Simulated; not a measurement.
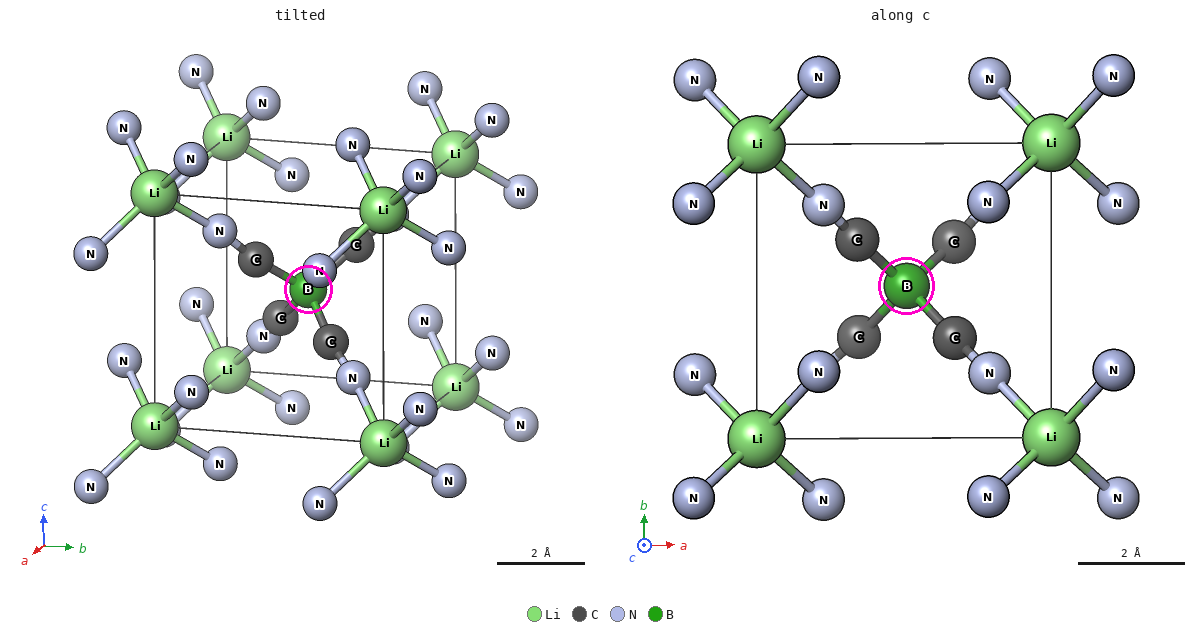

We look at a ball-and-stick model of the crystal slightly off an axis and along the c axis. Lines trace the edges of the unit cell. Outside the box, the atoms bonded to those within are drawn.

Cell dimensions are a = 5.565 Å, b = 5.561 Å, c = 5.567 Å, α = 89.77°, β = 89.65°, γ = 89.69°.

The composition is LiBC$_{4}$N$_{4}$.

Question: How is Li coordinated?

Answer: Four N in a tetrahedral arrangement at about 2.0 to 2.1 Å.

Question: What is the environment of the ringed atom?

Answer: It is the only boron atom in the cell, bonded to four C in a tetrahedral arrangement at about 1.6 Å.

Question: How is the structure connected?

Answer: With all bonds counted the structure is a three-dimensional framework. Leaving out the bonds to Li, what remains is separate BC4N4 groups.

The geometry is that of a known structure type with the cell strained and the atoms shaken on purpose, without relaxation. A calculation with the program used it as input.

At this level of theory the cell isn't at rest (stretched, at -4 GPa and force components up to 5.1 eV/Å), so its distances can differ from those at equilibrium, the more so the softer the solid.

The run behind this (10 atoms in its input) took 33 s on 2 threads (processor not recorded). The program was a development build.
